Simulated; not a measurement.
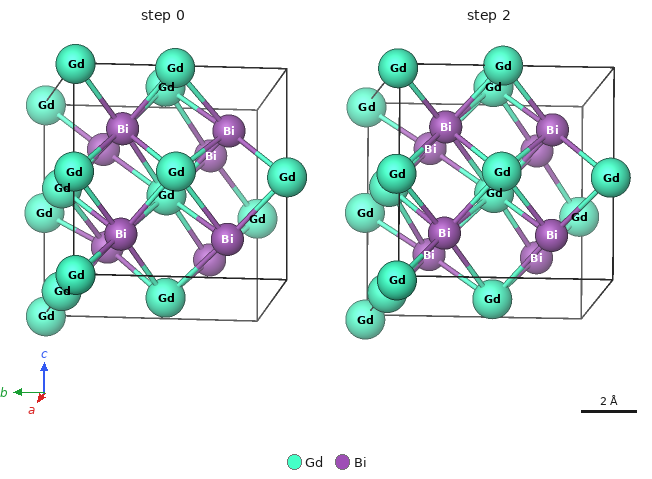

The structure of crystalline GdBi (built on the CsCl type) (coarse preliminary run) before (left) and after (right) a relaxation, at one scale.

The picture is a ball-and-stick view of the cell of the calculation, seen from a free direction.

Case: atoms moved at random (sigma 0.1 Å), then relaxed.

These are results of an electronic-structure code, DFT PBE, scalar-relativistic, plane waves, PAW, not measurements.

Input file:
```yaml
crystal:
  lattice:
    - [7.8477801688, 0.0, 0.0]
    - [0.0, 7.8477801688, 0.0]
    - [0.0, 0.0, 7.8477801688]
  atoms:
    - { symbol: Gd, position: [-0.0013166876, -0.0076103346, -0.0049376155], spin: 7.76 }
    - { symbol: Bi, position: [0.2313322349, 0.2472803908, 0.2298168527] }
    - { symbol: Gd, position: [-0.0006947307, -0.0007202396, 0.4849742915], spin: 7.76 }
    - { symbol: Bi, position: [0.2268129974, 0.2407069508, 0.7426472518] }
    - { symbol: Gd, position: [0.0092814853, 0.5232117698, -0.009211685], spin: 7.76 }
    - { symbol: Bi, position: [0.2458150833, 0.7455424818, 0.2434356164] }
    - { symbol: Gd, position: [0.0180361086, 0.5183229673, 0.5017897441], spin: 7.76 }
    - { symbol: Bi, position: [0.2538728641, 0.7361644952, 0.7451498932] }
    - { symbol: Gd, position: [0.4616708215, -0.0068798104, 0.0091814753], spin: 7.76 }
    - { symbol: Bi, position: [0.7468924209, 0.2589035542, 0.233314777] }
    - { symbol: Gd, position: [0.4678360424, -0.0092597313, 0.4974705544], spin: 7.76 }
    - { symbol: Bi, position: [0.7557123815, 0.2526218591, 0.7284305115] }
    - { symbol: Gd, position: [0.4973428911, 0.5004014972, -0.0016873957], spin: 7.76 }
    - { symbol: Bi, position: [0.7487476028, 0.73830801, 0.2808771447] }
    - { symbol: Gd, position: [0.5151742606, 0.4938526475, 0.4869340749], spin: 7.76 }
    - { symbol: Bi, position: [0.7726469787, 0.7537261703, 0.748347944] }
basis:
  ecutwfc: 420
  ecutrho_ratio: 4
kpoints:
  mp_grid: { grid: [3, 3, 3] }
hamiltonian:
  xc: pbe
scf:
  occupations: { method: gaussian, width: 0.05 }
  lower_state_search: "off"
output:
  forces: true
  stress: true
  eigenvalues: true
  populations: true
magnetization:
  spin_polarized: true
relax:
  f_tol: 0.02
  max_steps: 80
  cell: { stress_tol: 0.2 }
checkpoint:
  read: start.run
  write: ck
  compress: false
  write_wavefunctions: false
  write_every: 100000
```

Run as
```bash
dft run input.yaml --threads 2 --pin off --max-ram 2662MiB --backend cpu --events-out ev --progress --plain --runs-dir out
```

**Summarise the run.**

The run was cut off at its time limit before it had confirmed the relaxation, so the last structure need not be the relaxed one. The energy falls by 37.9 meV per atom in 2 geometry steps. Largest force component: 0.76 eV/Å at the start, 0.1 eV/Å at the end. Pressure: 0.92 GPa at the start and 0.34 GPa at the end. The largest moves relative to the cell, 0.32 Å, are those of Gd1 and Bi14. Bi14 goes along [0 1 −3]. Largest moves by element: Bi 0.32 Å, Gd 0.32 Å. Cell: a 7.848 → 7.801 Å (−0.6 %), b 7.848 → 7.883 Å (+0.4 %), c 7.848 → 7.908 Å (+0.8 %), α 90.0° → 90.8°, β 90.0° → 88.9°, γ 90.0° → 88.9°. Volume +0.6 %. Some distances before and after: Gd1–Bi2 3.275 → 3.636 Å, Gd1–Bi6 3.364 → 3.707 Å, Gd1–Bi12 3.491 → 3.168 Å, Bi12–Gd13 3.518 → 3.200 Å. The space group stays P1 (No. 1). The run took 26 min on 2 threads of Arm Neoverse V2, on a shared host, peak memory 2.1 GiB.
